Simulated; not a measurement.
Given this structure, the input geometry of an electronic-structure calculation (not necessarily at equilibrium); the starting structure was generated, so it need not be a known form of this composition, written in its standard cell:

```cif
data_structure
_symmetry_space_group_name_H-M 'Pm-3n'
_symmetry_Int_Tables_number 223
_cell_length_a 5.1893
_cell_length_b 5.1893
_cell_length_c 5.1893
_cell_angle_alpha 90.000
_cell_angle_beta 90.000
_cell_angle_gamma 90.000
_cell_volume 139.75
loop_
_atom_site_label
_atom_site_type_symbol
_atom_site_symmetry_multiplicity
_atom_site_Wyckoff_symbol
_atom_site_fract_x
_atom_site_fract_y
_atom_site_fract_z
_atom_site_occupancy
Ti1 Ti 2 a 0.00000 0.00000 0.00000 1
Ti2 Ti 6 c 0.25000 0.00000 0.50000 1
```

Q: Predict the [221] zone-axis pattern (300 kV, kinematic, B = 0.5 Å²).

A: The spots form a centred rectangular net whose two shortest vectors correspond to d = 3.67 Å and 2.32 Å, 71.6° apart. They are 1 -1 0 (itself too weak to see) and 1 0 -2. The pattern has symmetry 2mm. A glide plane extinguishes reflections such as 1 -2 2, 2 -1 -2, 2 -3 2; reflections such as 1 2 -6, 2 1 -6 are allowed by the space group but vanish because the atoms sit on special positions; reflections such as 1 -1 0, 2 -2 0, 1 1 -4 are allowed by the space group alone, but for these atoms absent or too weak to see.

Strongest reflections with d > 0.80 Å, one of each family (|F|² from tabulated Gaussian fits of the electron scattering factors, times a small damping for the curvature of the Ewald sphere):

| hkl | d (Å) | I (strongest = 100) |
| --- | --- | --- |
| 1 0 -2 | 2.321 | 100 |
| 4 -4 0 | 0.917 | 33 |
| 2 0 -4 | 1.160 | 18 |
| 4 -3 -2 | 0.964 | 10 |
| 4 -2 -4 | 0.865 | 7 |

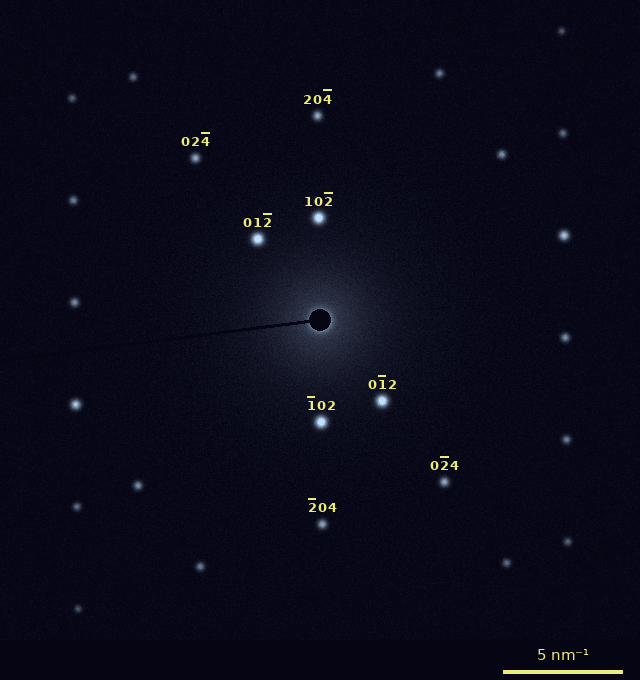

Calculated pattern, seen from the source side with [221] pointing towards the source.

Run time: the run behind this (8 atoms in its input) took 16 s of wall time on 2 threads (processor not recorded). The program was a development build.
